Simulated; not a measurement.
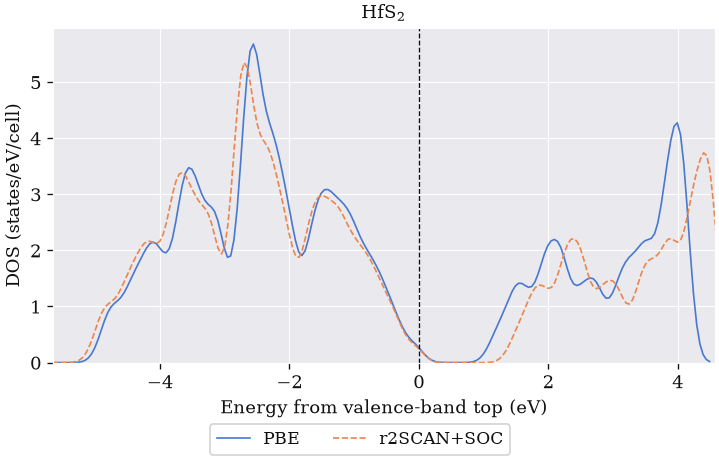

Total densities of states of HfS₂, space group P-3m1, 3 atoms in the cell, 1T (CdI2) bulk type, uniaxial (z) strain +1.0%, by two methods on the same cell. The curves are built from the levels of the k mesh with Gaussians 0.3 eV wide, which also blur the band edges. Each is counted from its own valence-band top.

### What changes from one method to the other?

PBE gives a gap of 1.07 eV and r2SCAN+SOC gives a gap of 1.39 eV.

Settings. PBE: DFT, PBE, plane waves, PAW, no spin polarisation, 12×12×4 k mesh, 420 eV cutoff. r2SCAN+SOC: DFT, r2SCAN with spin-orbit coupling, plane waves, PAW, 12×12×4 k mesh, 500 eV cutoff, Fermi-Dirac smearing of 0.02 eV.

Time and hardware: of two timed runs behind this, the shorter took 2.3 s of wall time and the longer 33 s, on 2 threads of AMD EPYC 7R13 (Zen 3), plus one NVIDIA H100 GPU for one of the runs. Shared hosts; development build.
